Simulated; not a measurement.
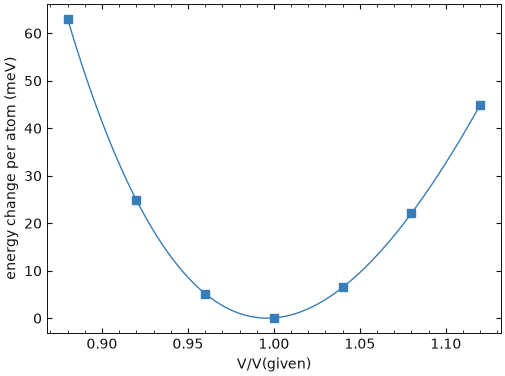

Plotted: energy change per atom against V/V(given).

Computed with an electronic-structure code: plane-wave DFT, scalar-relativistic PAW made under PBE with cores redone for the functional, no dispersion; the given relaxed cell is scaled uniformly, energy at zero smearing counts from the unscaled cell, pressure at the given Fermi-Dirac smearing is positive in compression. Level: RPBE, no spin polarisation.

### For which of these solids was it computed?
A. Co, Im-3m (No. 229), 10.8 Å³/atom
B. Na, P6_3/mmc (No. 194), 39.5 Å³/atom
C. C, Im-3m (No. 229), 6.8 Å³/atom

C, C: energy change per atom from 0.00 meV to 63.06 meV, V0 6.804 Å³/atom, B0 172 GPa. The others give: Na, energy change per atom from 0.00 meV to 15.49 meV, V0 39.56 Å³/atom, B0 7 GPa; Co, energy change per atom from 0 meV to 127 meV, V0 10.8 Å³/atom, B0 221 GPa.

For Co, limits of the calculation: held non-magnetic: a magnetic state may lie lower.

Timing: 21 timed runs behind this (RPBE equation of state) took 0.59 to 1.4 s of wall time each (median 1.1 s), on 2 threads of Arm Neoverse V1 (where recorded). Some hosts were shared, so the times are rough. The program was a development build.
